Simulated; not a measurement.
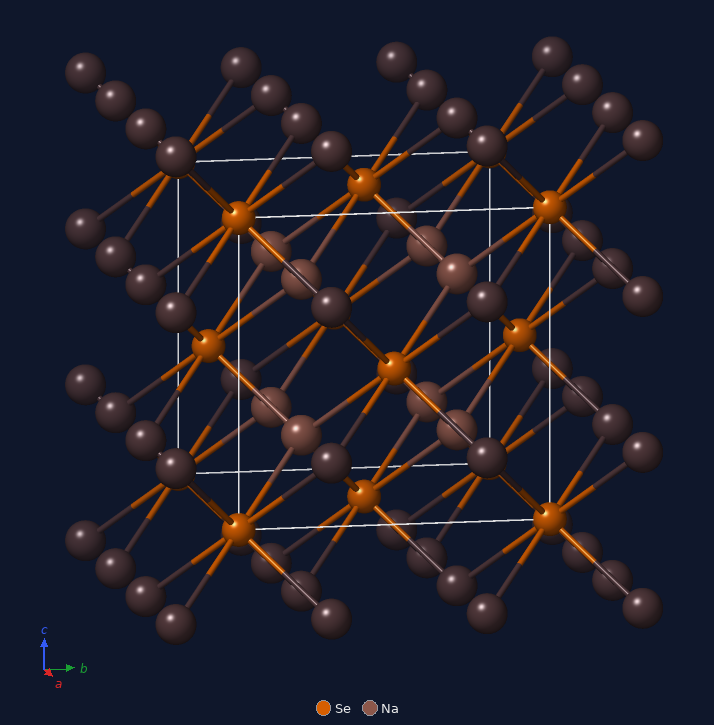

Figure: ball-and-stick view slightly off an axis. The wireframe shows the conventional unit cell. Atoms outside the box are added where they are bonded to one inside, in fainter colours.

Na₂Se, antifluorite, space group Fm-3m (No. 225), a = 6.585 Å, b = 6.585 Å, c = 6.585 Å, α = 90.00°, β = 90.00°, γ = 90.00°. The model was built from a structure type filled with these elements by a generator (whether the compound takes this form wasn't checked). The cell was then strained or its atoms displaced on purpose. A calculation with the program used it as input.

This one geometry was computed with an electronic-structure code (DFT, plane waves, PAW) at three levels of theory: PBE, r2SCAN and HSE06. It was relaxed with r2SCAN and then strained.

Q: How does the band gap change with the level of theory?

A: PBE: a gap of 2.35 eV, direct; r2SCAN: a gap of 2.94 eV, direct; HSE06: a gap of 3.30 eV, direct.

Q: Collect the results in a table.

A:
| level | cutoff (eV) | k-mesh of the run's cell | gap (eV) | pressure (GPa) |
| --- | --- | --- | --- | --- |
| PBE | 420 | 6×6×6 | 2.35 | 3.6 |
| r2SCAN | 500 | 6×6×6 | 2.94 | 2.8 |
| HSE06 | 420 | 4×4×4 | 3.30 | 3.1 |

Gaps are taken on the k-mesh or band path of each run.

Wall time of the runs with 3 atoms in the input: PBE single point, 2 s; r2SCAN single point, 4.3 s; HSE06 single point, 51 s. They ran on 4 threads (processor not recorded). Launch command: `dft run input.yaml --threads 4 --pin off --max-ram 3686MiB --backend cpu --events-out ev --progress --plain --runs-dir out`. Each time covers all that its run computed. The program was a development build.
